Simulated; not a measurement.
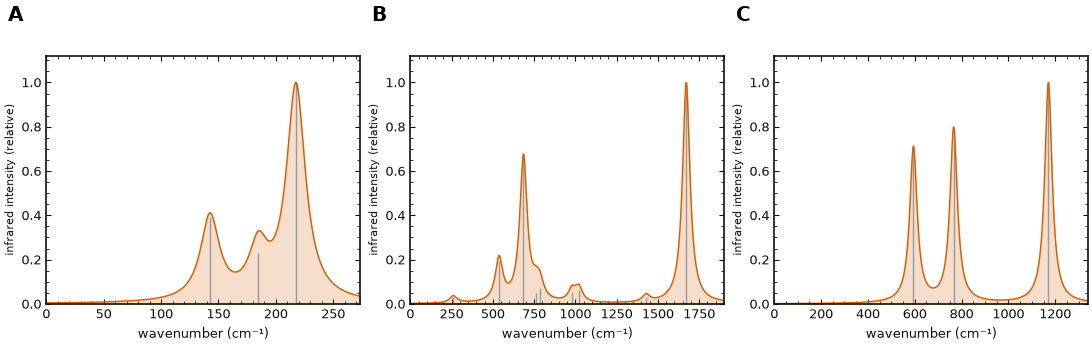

Each panel shows the infrared spectrum of the zone-centre phonons for one of these solids: AlH₃, P2_13 (No. 198), 9.1 Å³/atom; MgH₂, I4_1/amd (No. 141), 11.4 Å³/atom; NaCl, I-43m (No. 217), 38.7 Å³/atom.

Computed with an electronic-structure code: infrared-active and silent optical phonons at the zone centre of an insulator with atoms at rest in the given cell, intensity summed over the level, zero macroscopic field, imaginary frequencies are negative; PAW. Level: PBE, no spin polarisation.

Q: Match the panels to the solids.

A: A is NaCl (strongest line at 217.5, highest clear line at 217.5 cm⁻¹); B is AlH₃ (strongest line at 1671.5, highest clear line at 1671.5 cm⁻¹); C is MgH₂ (strongest line at 1170.8, highest clear line at 1170.8 cm⁻¹).

Cost: 3 timed runs behind this (PBE phonon) took 90 s to 5.8 min of wall time each, on one thread of Arm Neoverse V1. The hosts were shared with other jobs. The program was a development build.
